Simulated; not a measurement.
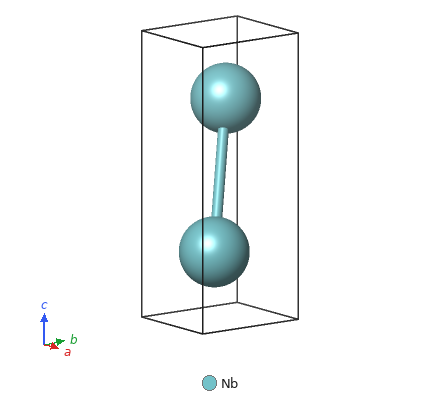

Nb (P6_3/mmc, No. 194): coordinates from a relaxation at fixed volume with the program, DFT PBE, spin-orbit coupling, plane waves, PAW; the starting structure was generated, so it need not be a known form of this composition.

```cif
data_structure
_symmetry_space_group_name_H-M 'P6_3/mmc'
_symmetry_Int_Tables_number 194
_cell_length_a 2.8721
_cell_length_b 2.8721
_cell_length_c 5.2529
_cell_angle_alpha 90.000
_cell_angle_beta 90.000
_cell_angle_gamma 120.000
_cell_volume 37.52
loop_
_atom_site_label
_atom_site_type_symbol
_atom_site_symmetry_multiplicity
_atom_site_Wyckoff_symbol
_atom_site_fract_x
_atom_site_fract_y
_atom_site_fract_z
_atom_site_occupancy
Nb1 Nb 2 d 0.33333 0.66667 0.75000 1
```

What will a projected-potential map along [201] show? Computed as the sum of neutral-atom potentials (tabulated electron scattering factors, B = 0.3 Å²) projected along the beam and smoothed by 0.25 Å; brighter is more positive. The display is stretched by a gamma of 0.6; percentages refer to the linear signal.

Answer. The columns repeat on a centred rectangular net of 1.94 × 4.97 Å (plane group c2mm). All columns are alike (Nb). The shortest distance between visible columns is 1.28 Å in projection. Along the beam the structure repeats every 7.78 Å (by the cell; the image doesn't show it).

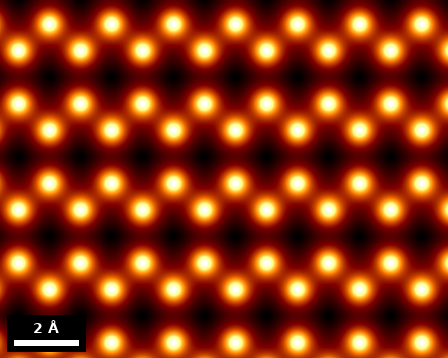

The simulated image.

The PBE fixed-volume relaxation with spin-orbit coupling behind this (2 atoms in its input) took 55 s (wall time) on 4 threads (processor not recorded). The program was a development build.
